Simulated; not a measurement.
# Single-point calculation, with input and output: TbP (part 2 of 2)

The same run, continued: TbP (Fm-3m, 2 atoms in the cell); DFT PBE+U by linear response, scalar-relativistic, plane waves, PAW, spin-polarised; cutoff 420 eV, 8×8×8 k-mesh, Gaussian smearing of 0.05 eV, collinear spins. The run did not end well. It belongs to a series of runs on one base structure; here: U by self-consistent.

Geometry of the input (Å; fractional positions):
```
0.0000  2.8440  2.8440
2.8440  0.0000  2.8440
2.8440  2.8440  0.0000
Tb 0.5000  0.5000  0.5000
P  0.0000  0.0000  0.0000
```

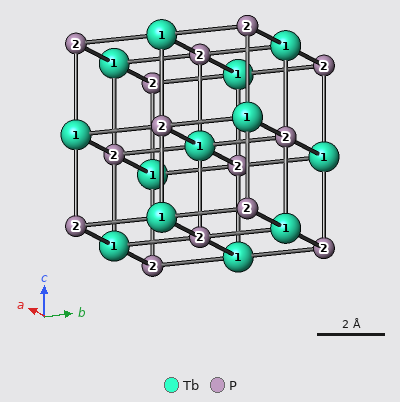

The input geometry (ball-and-stick view of the cell 4 times as large as that of the calculation, set on its symmetry axes, seen at an oblique angle; atoms are numbered from 1 in the order of the input).

## Output, continued
```
SCF iter   1: F=—  HF=-10702.517959 eV  |F-HF|=—  |Δ(HF+E_count)|=         —  Δρ=1.99e-2 (↑2.15e-3 ↓1.99e-2)  dr2=2.00e-1  dr2_m=3.36e-2  M=5.978 μB ∫|m|=6.035 μB  β_m=0.30  ethr=6.06e-4  ⟨swp⟩=6.4  Hψ=7083  notcnv=0
eigensolver tolerance schedule calibrated: the retry pair's looser diagonalisation under-reported the residual by θ = 0.27 (0.12/decade); ethr = c·dr2/N_el runs at the constant in force after the calibration composes with the one it found (an armed cap, an earlier calibration), c = 6.7e-2
preconditioner: auto → none  [insulator: Δε(μ)=0.222 eV  Ē_g=11.489 eV  σ=0.050 eV  W_gap=0.74  n_scr=14 (ndim 8)  ℏωp=25.7 eV  f_vac=0.000  D(μ)=0.28/eV (n_scr^D=0)  ε∞_Penn≈6.0]
SCF iter   2: F=—  HF=-10702.487449 eV  |F-HF|=—  |Δ(HF+E_count)|=   3.05e-2  Δρ=5.15e-3 (↑5.15e-3 ↓2.14e-3)  dr2=3.12e-2  dr2_m=1.30e-3  M=5.988 μB ∫|m|=6.107 μB  β_m=0.27  ethr=5.57e-4  ⟨swp⟩=4.4  Hψ=3483  notcnv=0  defer=3
iter 3 solved again at ethr=2.06e-6 eV; its pass at ethr=8.72e-5 eV (dr2=7.38e-4 eV) is discarded
SCF iter   3: F=—  HF=-10702.477503 eV  |F-HF|=—  |Δ(HF+E_count)|=   9.95e-3  Δρ=3.41e-3 (↑1.96e-3 ↓3.41e-3)  dr2=7.43e-4  dr2_m=2.82e-3  M=5.987 μB ∫|m|=6.087 μB  β_m=0.47  ethr=2.06e-6  ⟨swp⟩=2.9  Hψ=5107  notcnv=0
SCF iter   4: F=—  HF=-10702.478728 eV  |F-HF|=—  |Δ(HF+E_count)|=   1.23e-3  Δρ=2.05e-3 (↑2.80e-4 ↓2.05e-3)  dr2=1.24e-3  dr2_m=5.51e-4  M=5.987 μB ∫|m|=6.078 μB  β_m=0.51  ethr=2.06e-6  ⟨swp⟩=3.6  Hψ=2616  notcnv=0
SCF iter   5: F=—  HF=-10702.478591 eV  |F-HF|=—  |Δ(HF+E_count)|=   1.38e-4  Δρ=2.30e-4 (↑3.38e-5 ↓2.30e-4)  dr2=2.22e-5  dr2_m=6.52e-6  M=5.987 μB ∫|m|=6.079 μB  β_m=0.62  ethr=2.06e-6  ⟨swp⟩=3.2  Hψ=2497  notcnv=0
SCF iter   6: F=—  HF=-10702.478591 eV  |F-HF|=—  |Δ(HF+E_count)|=   5.86e-7  Δρ=5.69e-5 (↑2.09e-5 ↓5.69e-5)  dr2=2.57e-6  dr2_m=2.59e-7  M=5.988 μB ∫|m|=6.079 μB  β_m=0.70  ethr=6.19e-8  ⟨swp⟩=4.5  Hψ=2778  notcnv=0
SCF iter   7: F=—  HF=-10702.478591 eV  |F-HF|=—  |Δ(HF+E_count)|=   3.77e-7  Δρ=2.42e-5 (↑3.16e-6 ↓2.42e-5)  dr2=2.95e-7  dr2_m=7.16e-8  M=5.988 μB ∫|m|=6.079 μB  β_m=0.68  ethr=7.17e-9  ⟨swp⟩=4.0  Hψ=2492  notcnv=0
SCF iter   8: F=—  HF=-10702.478591 eV  |F-HF|=—  |Δ(HF+E_count)|=   1.13e-8  Δρ=7.97e-6 (↑1.47e-6 ↓7.97e-6)  dr2=5.39e-8  dr2_m=5.68e-9  M=5.988 μB ∫|m|=6.079 μB  β_m=0.84  ethr=8.23e-10  ⟨swp⟩=3.4  Hψ=1974  notcnv=0
SCF iter   9: F=—  HF=-10702.478591 eV  |F-HF|=—  |Δ(HF+E_count)|=  3.22e-10  Δρ=1.89e-6 (↑4.22e-7 ↓1.89e-6)  dr2=2.39e-9  dr2_m=5.18e-10  M=5.988 μB ∫|m|=6.079 μB  β_m=0.85  ethr=1.50e-10  ⟨swp⟩=4.2  Hψ=2343  notcnv=0
SCF iter  10: F=—  HF=-10702.478591 eV  |F-HF|=—  |Δ(HF+E_count)|=  6.35e-10  Δρ=4.07e-7 (↑3.69e-7 ↓4.07e-7)  dr2=4.05e-12  dr2_m=6.11e-11  M=5.988 μB ∫|m|=6.079 μB  β_m=0.93  ethr=6.67e-12  ⟨swp⟩=2.0  Hψ=4486  notcnv=0  defer=1
SCF iter  11: F=—  HF=-10702.478591 eV  |F-HF|=—  |Δ(HF+E_count)|=  1.69e-10  Δρ=8.57e-8 (↑8.57e-8 ↓7.48e-8)  dr2=7.83e-12  dr2_m=1.55e-12  M=5.988 μB ∫|m|=6.079 μB  β_m=0.86  ethr=1.00e-12  ⟨swp⟩=4.1  Hψ=2239  notcnv=0
SCF iter  12: F=-10702.478591 eV  HF=-10702.478591 eV  |F-HF|=1.82e-12  |Δ(HF+E_count)|=  3.64e-12  Δρ=3.64e-8 (↑2.07e-8 ↓3.64e-8)  dr2=1.95e-12  dr2_m=1.04e-13  M=5.988 μB ∫|m|=6.079 μB  ethr=1.00e-12  ⟨swp⟩=2.0  Hψ=1799  notcnv=0
SCF 2 converged in 12 iterations: F = -10702.478591 eV  dr2 = 1.95e-12
[... from here on the iterations of each SCF are left out, up to the last one ...]
NSCF: frozen V_eff on 29 k-points
NSCF: frozen V_eff on 130 k-points
DFPT response loops at q = (0, 0, -0.5) (fractional): mixed as the last ones told, above
NSCF: frozen V_eff on 118 k-points
DFPT response loops at q = (0, -0.5, -0.5) (fractional): mixed as the last ones told, above
NSCF: frozen V_eff on 29 k-points
DFPT response loops at q = (0, 0, 0) (fractional): mixed as the last ones told, above
LR-U cycle 2: largest |computed − input| of the U and V asked for = 3.0421 eV
LR-U cycle 3: input U_eff = [3.982] eV
preconditioner: auto → none  [insulator: Δε(μ)=0.218 eV  Ē_g=12.607 eV  σ=0.050 eV  W_gap=0.60  n_scr=14 (ndim 8)  ℏωp=25.7 eV  f_vac=0.000  D(μ)=0.35/eV (n_scr^D=0)  ε∞_Penn≈5.1]
SCF 3 converged in 11 iterations: F = -10702.276562 eV  dr2 = 5.52e-13
NSCF: frozen V_eff on 29 k-points
NSCF: frozen V_eff on 130 k-points
DFPT response loops at q = (0, 0, -0.5) (fractional): mixed as the last ones told, above
NSCF: frozen V_eff on 118 k-points
DFPT response loops at q = (0, -0.5, -0.5) (fractional): mixed as the last ones told, above
NSCF: frozen V_eff on 29 k-points
DFPT response loops at q = (0, 0, 0) (fractional): mixed as the last ones told, above
LR-U cycle 3: largest |computed − input| of the U and V asked for = 1.8790 eV
LR-U cycle 4: input U_eff = [2.103] eV
eigensolver tolerance schedule calibrated: the retry pair's looser diagonalisation under-reported the residual by θ = 0.68 (0.19/decade); ethr = c·dr2/N_el runs at the constant in force after the calibration composes with the one it found (an armed cap, an earlier calibration), c = 2.8e-2
preconditioner: auto → none  [insulator: Δε(μ)=0.233 eV  Ē_g=11.923 eV  σ=0.050 eV  W_gap=0.67  n_scr=14 (ndim 8)  ℏωp=25.7 eV  f_vac=0.000  D(μ)=0.22/eV (n_scr^D=0)  ε∞_Penn≈5.6]
SCF 4 converged in 9 iterations: F = -10702.386214 eV  dr2 = 2.08e-13
NSCF: frozen V_eff on 29 k-points
NSCF: frozen V_eff on 130 k-points
DFPT response loops at q = (0, 0, -0.5) (fractional): mixed as the last ones told, above
NSCF: frozen V_eff on 118 k-points
DFPT response loops at q = (0, -0.5, -0.5) (fractional): mixed as the last ones told, above
NSCF: frozen V_eff on 29 k-points
DFPT response loops at q = (0, 0, 0) (fractional): mixed as the last ones told, above
LR-U cycle 4: largest |computed − input| of the U and V asked for = 1.2296 eV
LR-U cycle 5: input U_eff = [3.333] eV
preconditioner: auto → Kerker (q_TF=auto, 2.448 Å⁻¹)  [metal: Δε(μ)=0.043 eV  Ē_g=12.376 eV  σ=0.050 eV  W_gap=0.46  n_scr=14 (ndim 8)  ℏωp=25.7 eV  f_vac=0.000  D(μ)=0.35/eV (n_scr^D=0)]
spin=Collinear: Kerker preconditioning applied to the charge; magnetization (m = ρ↑ − ρ↓) channel mixes plain (no charge-response kernel on spin).
preconditioner: auto → none  [insulator: Δε(μ)=0.051 eV  Ē_g=12.379 eV  σ=0.050 eV  W_gap=0.53  n_scr=14 (ndim 8)  ℏωp=25.7 eV  f_vac=0.000  D(μ)=0.32/eV (n_scr^D=0)  ε∞_Penn≈5.3]
eigensolver tolerance schedule: the retry pair's looser diagonalisation over-reported the residual by 0.36 of it (diagonalisation noise at 0.40 of the residual, at the tolerance the schedule requests for it); recorded, not acted on — ethr = c·dr2/N_el stays at c = 1.0e-1
Converged-ψ floor refinement (derivative, response, wavefunction or occupation consumer): ⟨swp⟩=2.7  Hψ=1889  notcnv=0
SCF 5 converged in 10 iterations: F = -10702.310008 eV  dr2 = 9.20e-12
NSCF: frozen V_eff on 29 k-points
NSCF: frozen V_eff on 130 k-points
DFPT response loops at q = (0, 0, -0.5) (fractional): mixed as the last ones told, above
NSCF: frozen V_eff on 118 k-points
DFPT response loops at q = (0, -0.5, -0.5) (fractional): mixed as the last ones told, above
NSCF: frozen V_eff on 29 k-points
DFPT response loops at q = (0, 0, 0) (fractional): mixed as the last ones told, above
LR-U cycle 5: largest |computed − input| of the U and V asked for = 0.7613 eV
LR-U cycle 6: input U_eff = [2.571] eV
preconditioner: auto → none  [insulator: Δε(μ)=0.177 eV  Ē_g=12.096 eV  σ=0.050 eV  W_gap=0.70  n_scr=14 (ndim 8)  ℏωp=25.7 eV  f_vac=0.000  D(μ)=0.23/eV (n_scr^D=0)  ε∞_Penn≈5.5]
SCF 6 converged in 10 iterations: F = -10702.354997 eV  dr2 = 5.92e-14
NSCF: frozen V_eff on 29 k-points
NSCF: frozen V_eff on 130 k-points
DFPT response loops at q = (0, 0, -0.5) (fractional): mixed as the last ones told, above
NSCF: frozen V_eff on 118 k-points
DFPT response loops at q = (0, -0.5, -0.5) (fractional): mixed as the last ones told, above
NSCF: frozen V_eff on 29 k-points
DFPT response loops at q = (0, 0, 0) (fractional): mixed as the last ones told, above
LR-U cycle 6: largest |computed − input| of the U and V asked for = 0.4921 eV
LR-U cycle 7: input U_eff = [3.063] eV
preconditioner: auto → none  [insulator: Δε(μ)=0.085 eV  Ē_g=12.279 eV  σ=0.050 eV  W_gap=0.71  n_scr=14 (ndim 8)  ℏωp=25.7 eV  f_vac=0.000  D(μ)=0.26/eV (n_scr^D=0)  ε∞_Penn≈5.4]
SCF 7 converged in 9 iterations: F = -10702.325168 eV  dr2 = 5.17e-12
NSCF: frozen V_eff on 29 k-points
NSCF: frozen V_eff on 130 k-points
DFPT response loops at q = (0, 0, -0.5) (fractional): mixed as the last ones told, above
NSCF: frozen V_eff on 118 k-points
DFPT response loops at q = (0, -0.5, -0.5) (fractional): mixed as the last ones told, above
NSCF: frozen V_eff on 29 k-points
DFPT response loops at q = (0, 0, 0) (fractional): mixed as the last ones told, above
LR-U cycle 7: largest |computed − input| of the U and V asked for = 0.3048 eV
LR-U cycle 8: input U_eff = [2.759] eV
iter 1 solved again at ethr=1.71e-5 eV; its pass at ethr=1.00e-1 eV (dr2=4.11e-3 eV) is discarded
SCF iter   1: F=—  HF=-10702.343425 eV  |F-HF|=—  |Δ(HF+E_count)|=         —  Δρ=9.46e-4 (↑1.27e-4 ↓9.46e-4)  dr2=4.64e-4  dr2_m=7.21e-5  M=5.982 μB ∫|m|=6.135 μB  β_m=0.30  ethr=1.71e-5  ⟨swp⟩=12.1  Hψ=8903  notcnv=5
preconditioner: auto → none  [insulator: Δε(μ)=0.140 eV  Ē_g=12.165 eV  σ=0.050 eV  W_gap=0.72  n_scr=14 (ndim 8)  ℏωp=25.7 eV  f_vac=0.000  D(μ)=0.24/eV (n_scr^D=0)  ε∞_Penn≈5.5]
iter 2 solved again at ethr=3.03e-8 eV; its pass at ethr=1.93e-6 eV (dr2=7.27e-6 eV) is discarded
SCF iter   2: F=—  HF=-10702.343299 eV  |F-HF|=—  |Δ(HF+E_count)|=   1.27e-4  Δρ=3.06e-4 (↑2.26e-4 ↓3.06e-4)  dr2=8.60e-6  dr2_m=2.71e-5  M=5.982 μB ∫|m|=6.136 μB  β_m=0.32  ethr=3.03e-8  ⟨swp⟩=4.6  Hψ=4917  notcnv=0  defer=1
SCF iter   3: F=—  HF=-10702.343303 eV  |F-HF|=—  |Δ(HF+E_count)|=   4.58e-6  Δρ=2.42e-4 (↑1.40e-4 ↓2.42e-4)  dr2=3.31e-6  dr2_m=1.46e-5  M=5.982 μB ∫|m|=6.136 μB  β_m=0.66  ethr=3.03e-8  ⟨swp⟩=3.2  Hψ=1993  notcnv=0  defer=1
SCF iter   4: F=—  HF=-10702.343311 eV  |F-HF|=—  |Δ(HF+E_count)|=   7.25e-6  Δρ=2.35e-5 (↑2.35e-5 ↓1.60e-5)  dr2=6.88e-7  dr2_m=1.56e-8  M=5.982 μB ∫|m|=6.136 μB  β_m=0.57  ethr=1.38e-8  ⟨swp⟩=3.5  Hψ=2113  notcnv=0
SCF iter   5: F=—  HF=-10702.343310 eV  |F-HF|=—  |Δ(HF+E_count)|=   2.31e-7  Δρ=8.37e-6 (↑3.44e-6 ↓8.37e-6)  dr2=5.72e-8  dr2_m=7.61e-9  M=5.982 μB ∫|m|=6.136 μB  β_m=0.67  ethr=2.86e-9  ⟨swp⟩=3.9  Hψ=2412  notcnv=0
SCF iter   6: F=—  HF=-10702.343310 eV  |F-HF|=—  |Δ(HF+E_count)|=   1.74e-9  Δρ=2.54e-6 (↑2.39e-6 ↓2.54e-6)  dr2=1.56e-9  dr2_m=2.04e-9  M=5.982 μB ∫|m|=6.135 μB  β_m=0.83  ethr=2.38e-10  ⟨swp⟩=3.8  Hψ=2217  notcnv=0
SCF iter   7: F=—  HF=-10702.343310 eV  |F-HF|=—  |Δ(HF+E_count)|=   5.44e-9  Δρ=4.79e-7 (↑3.95e-7 ↓4.79e-7)  dr2=4.15e-10  dr2_m=1.07e-11  M=5.982 μB ∫|m|=6.135 μB  β_m=0.75  ethr=6.49e-12  ⟨swp⟩=5.1  Hψ=3213  notcnv=0
SCF iter   8: F=—  HF=-10702.343310 eV  |F-HF|=—  |Δ(HF+E_count)|=  5.82e-11  Δρ=2.24e-7 (↑2.24e-7 ↓1.44e-7)  dr2=5.60e-11  dr2_m=5.03e-12  M=5.982 μB ∫|m|=6.135 μB  β_m=0.87  ethr=1.73e-12  ⟨swp⟩=2.6  Hψ=1840  notcnv=0
SCF iter   9: F=-10702.343310 eV  HF=-10702.343310 eV  |F-HF|=3.64e-12  |Δ(HF+E_count)|=  7.28e-12  Δρ=4.31e-8 (↑2.19e-8 ↓4.31e-8)  dr2=8.45e-13  dr2_m=3.89e-13  M=5.982 μB ∫|m|=6.135 μB  ethr=1.00e-12  ⟨swp⟩=3.1  Hψ=1924  notcnv=0
SCF 8 converged in 9 iterations: F = -10702.343310 eV  dr2 = 8.45e-13
NSCF: frozen V_eff on 29 k-points
NSCF: frozen V_eff on 130 k-points
DFPT response loops at q = (0, 0, -0.5) (fractional): mixed as the last ones told, above
NSCF: frozen V_eff on 118 k-points
DFPT response loops at q = (0, -0.5, -0.5) (fractional): mixed as the last ones told, above
NSCF: frozen V_eff on 29 k-points
DFPT response loops at q = (0, 0, 0) (fractional): mixed as the last ones told, above
LR-U cycle 8: largest |computed − input| of the U and V asked for = 0.1923 eV
Step failed. What follows is not a result of the run: it is the report of the last solve that finished, which converged after 9 SCF iterations.
Magnetization: 5.9823 μB (14.9912 up, 9.0088 down)
Absolute magnetization: 6.1355 μB (∫|ρ↑−ρ↓|, with the PAW one-centre terms)
Spin contamination: 0.0306 ħ² per cell (⟨S²⟩ above its minimum at these occupations)
Per-site moments (μB) at R_I (Å): [(5.973449185681172, 1.17314953107), (-0.07251038132373029, 1.17314953107)]
Free energy (F): -10702.343310 eV
Harris-Foulkes:  -10702.343310 eV  (|F-HF|=3.64e-12)
Internal energy: -10702.343008 eV  (E = F + TS)
E sigma→0 (E₀):  -10702.343159 eV
Entropy (-TS):   -0.000302 eV (-0.151 meV/atom)
Fermi energy:    11.140698 eV
--- Per-component energies (eV) ---
  E_band       = -24.727471
  E_kinetic    = 426.512185
  E_local      = -2986.795913  (includes V_loc(G=0)·N_el)
  E_nonlocal   = 688.951436
  E_hartree    = 1204.813838
  E_xc         = -253.638945
  E_vxc        = -269.456659  (∫ρ·V_xc dr)
  E_hubbard    = 0.169060  (on-site DFT+U / exact-exchange correction)
  E_vhub       = -10.775284  (the Hubbard potential's part of the band-sum identity)
  E_paw        = -7280.129187  (= ΣΔE_a)
  E_vpaw       = -282.790889  (= ΣTr[D̂ρ^β])
  E_aug_tail   = -0.000001  (compensation charges beyond the density's cutoff)
  E_ewald      = -2502.225482
  E_smearing   = -0.000302  (= −TS)
  E_closure    = -0.000000  (closes the sum)
  Σ components = -10702.343310   (vs F -10702.343310, Δ=0.00e0)
--- Forces (eV/Å), atoms counted from 1 ---
  atom   1  Tb     0.00000000    -0.00000000    -0.00000000
  atom   2  P     -0.00000000     0.00000000    -0.00000000
  max |Σ_I F_I| component: 7.95e-29 eV/Å
--- Stress (GPa, compression-positive) ---
        0.345572       0.000000      -0.000000
       -0.000000       0.345572       0.000000
       -0.000000       0.000000       0.345572
  P = ⅓ Tr σ = 0.3456 GPa (3.456 kbar)
End of that report.
Error: did not converge after 8 iterations: delta_u = 1.92e-1 (threshold 1.00e-2); raise `hamiltonian.hubbard.lr.max_cycles` if the trajectory of U, or of V, is still contracting at the cap, lower `hamiltonian.hubbard.lr.mixing` if it oscillates, or tighten the series' stop (on a deck `hamiltonian.hubbard.lr.dr2_threshold`, and on a hybrid `hamiltonian.hubbard.lr.occupation_tol` too) if it scatters with no trend
```

## What the run reported

| quantity | value |
| --- | --- |
| outcome | not converged |
| space group (tolerance 0.01 Å) | Fm-3m (225) |
| hardware | 4 threads of Arm Neoverse V2, 24 GiB of memory available, shared host |
| wall time | 1.7 min (CPU time 6.4 min) |
| peak memory | 0.55 GiB |

## Diagnosis

The run did not converge: “did not converge after 8 iterations: delta_u = 1.92e-1 (threshold 1.00e-2); raise `hamiltonian.hubbard.lr.max_cycles` if the trajectory of U, or of V, is still contracting at the cap, lower `hamiltonian.hubbard.lr.mixing` if it oscillates, or tighten the series' stop (on a deck `hamiltonian.hubbard.lr.dr2_threshold`, …” Its last values are not results. Warnings of the run: the SCF threshold is looser than advised for the printed stress.
